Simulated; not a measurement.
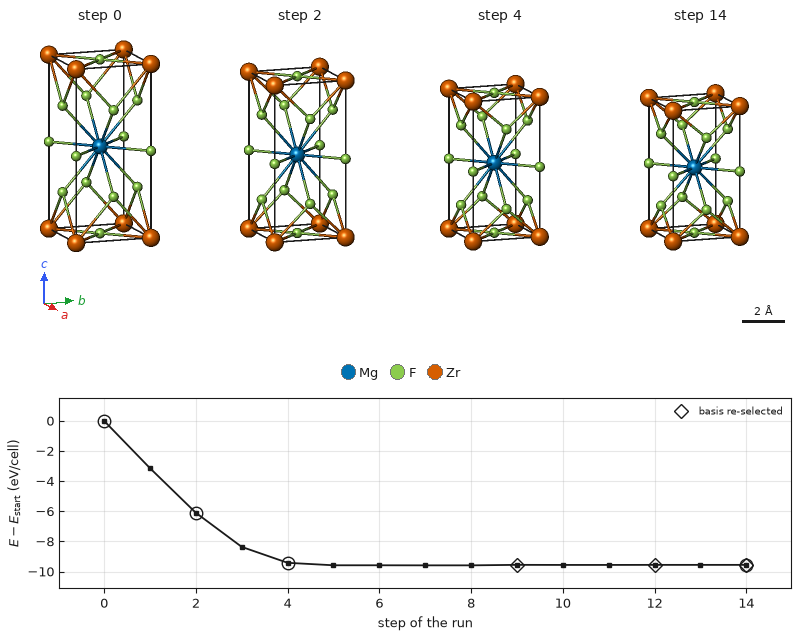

Frames of a relaxation of solid MgZrF6 (built on the TaNbAl6-123 type type), marked on the history of the run. A ball-and-stick model of the cell of the calculation, seen slightly off an axis.

The calculation used DFT, PBEsol, plane waves, PAW.

The input:
```yaml
crystal:
  lattice:
    - [3.84795815, 0.0, 0.0]
    - [0.0, 3.84795815, 0.0]
    - [0.0, 0.0, 8.56722496]
  atoms:
    - { symbol: Mg, position: [0.5, 0.5, 0.5] }
    - { symbol: F, position: [0.5, 0.5, 0.0] }
    - { symbol: F, position: [0.0, 0.0, 0.5] }
    - { symbol: F, position: [0.0, 0.5, 0.25109726] }
    - { symbol: F, position: [0.5, 0.0, 0.74890274] }
    - { symbol: F, position: [0.5, 0.0, 0.25109726] }
    - { symbol: F, position: [0.0, 0.5, 0.74890274] }
    - { symbol: Zr, position: [0.0, 0.0, 0.0] }
kpoints:
  mp_grid: { grid: [6, 6, 4] }
hamiltonian:
  xc: pbesol
scf:
  occupations: { method: fermi_dirac, width: 0.03 }
relax:
  f_tol: 0.01
  cell: {}
  max_steps: 120
output:
  write_density: true
  write_potential: true
  elf: true
  volumetric_format: npy
```

Command:
```bash
dft run input.yaml --threads 4 --pin off --max-ram 4608MiB --backend cpu --events-out ev --progress --plain --runs-dir out
```

> What happens along the run?

The energy falls by 9.553 eV per cell of the calculation in 11 accepted moves (14 points after the start). The largest force component goes from 2.1 to 0.00043 eV/Å. Pressure: −26.42 GPa at the start and 0.00 GPa at the end. The SCF was repeated 3 times at an unchanged geometry on a basis and grid sized afresh for the cell, which shifted the energy by 33.0 meV per cell of the calculation at most. The largest moves relative to the cell, 0.17 Å, are those of F4, F5, F6 and F7. F5 goes along +c. Mg and Zr stay in place. Cell: a = b 3.848 → 3.427 Å (−10.9 %), c 8.567 → 6.440 Å (−24.8 %). Volume −40.4 %. Some distances before and after: F4–Zr8 2.886 → 2.241 Å, Zr8–Zr8 3.848 → 3.427 Å, Mg1–F4 2.872 → 2.467 Å, F2–Zr8 2.721 → 2.423 Å. Bond angles that change, for instance: Zr8–F6–Zr8 83.6° → 99.7°. The space group stays P4/mmm (No. 123). The run took 80 s on 4 threads of AMD EPYC (Zen 3) (shared host), peak memory 0.57 GiB. From step 0 to 2: F atoms move most (0.17 Å), volume −19.1 %, energy −6.098 eV per cell of the calculation. From step 2 to 4: F atoms move most (0.10 Å), volume −21.3 %, energy −3.318 eV per cell of the calculation. From step 4 to 14: F atoms move most (0.06 Å), volume −6.4 %, energy −0.137 eV per cell of the calculation.

```
step  E − E(0), meV/atom  largest force component, eV/Å  pressure, GPa  volume, Å³/atom                      note
   0                0.00                         2.1462         -26.42           15.857                          
   1             -392.30                         2.2528         -27.20           14.313                          
   2             -762.22                         1.9443         -25.53           12.830                          
   3            -1044.95                         1.1325         -18.82           11.402                          
   4            -1176.95                         0.0141          -5.25           10.103                          
   5            -1197.44                         0.0319           2.51            9.360                          
   6            -1197.45                         0.0878          -0.33            9.570                          
   7            -1198.01                         0.0065          -0.08            9.531                          
   8            -1198.05                         0.0005           0.01            9.526                          
   9            -1193.92                         0.0007          -1.01            9.526  same geometry, new basis
  10            -1194.57                         0.0031           0.10            9.452                          
  11            -1194.54                         0.0000           0.00            9.458                          
  12            -1194.10                         0.0001          -0.08            9.458  same geometry, new basis
  13            -1194.13                         0.0004           0.00            9.453                          
  14            -1194.11                         0.0004           0.00            9.453  same geometry, new basis
```
